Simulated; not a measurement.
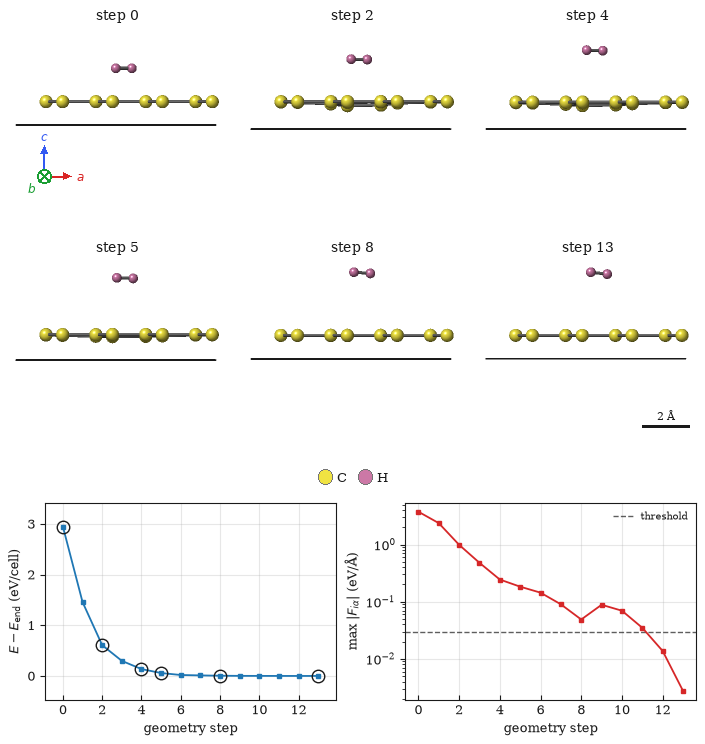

Frames of a relaxation of a slab of composition HC16, marked on the history of the run. The picture is a ball-and-stick view of the cell of the calculation, outlined in the plane, without the vacuum (origin shifted), seen along the b axis.

It is H2 on graphene monolayer, set down by a guess. The run was meant to prepare an end point of a later path (molecule hop) calculation, from a guessed geometry; whether the relaxed structure still is that end point isn't judged here.

Method: DFT LDA, scalar-relativistic, plane waves, PAW. Settings: plane-wave cutoff 420 eV; k-point mesh 2 × 2 × 1; occupations gaussian; smearing width 0.05 eV; no spin polarisation; atoms relaxed in a fixed cell; force threshold 0.03 eV/Å; at most 60 steps.

**What happens along the run?**

The largest move relative to the structure's centre is that of an H atom, 1.46 Å at 35° to the normal (+c side). Largest moves by element: H 1.46 Å, C 0.09 Å. The lattice vectors keep their values. Near-neighbour distances that change, for instance: H–H 0.780 → 0.768 Å. Over 13 geometry steps the energy falls by 2.946 eV per cell of the calculation. Largest force component: 3.8 eV/Å at the start, 0.0028 eV/Å at the end. From step 0 to 2: H atoms move most (0.39 Å), energy −2.339 eV per cell of the calculation. From step 2 to 4: H atoms move most (0.39 Å), energy −0.471 eV per cell of the calculation. From step 4 to 5: H atoms move most (0.19 Å), energy −78.2 meV per cell of the calculation. From step 5 to 8: H atoms move most (0.46 Å), energy −53.1 meV per cell of the calculation. From step 8 to 13: H atoms move most (0.28 Å), energy −4.2 meV per cell of the calculation.

| step | E − E(0), meV/atom | largest force component, eV/Å |
| --- | --- | --- |
| 0 | 0.00 | 3.7547 |
| 1 | -43.78 | 2.3732 |
| 2 | -68.79 | 0.9898 |
| 3 | -77.89 | 0.4794 |
| 4 | -82.66 | 0.2444 |
| 5 | -84.96 | 0.1832 |
| 6 | -86.09 | 0.1439 |
| 7 | -86.33 | 0.0900 |
| 8 | -86.52 | 0.0488 |
| 9 | -86.60 | 0.0884 |
| 10 | -86.61 | 0.0696 |
| 11 | -86.63 | 0.0349 |
| 12 | -86.64 | 0.0137 |
| 13 | -86.64 | 0.0028 |

Cost: the LDA relaxation behind this (34 atoms in its input) took 71 s of wall time on 2 threads of Intel Xeon Platinum 8488C (Sapphire Rapids), with a peak memory of 1.5 GiB. Command: `dft run input.yaml --threads 2 --pin off --max-ram 5120MiB --backend cpu --events-out ev --progress --plain --runs-dir out`. The host was shared with other jobs. The program was a development build.
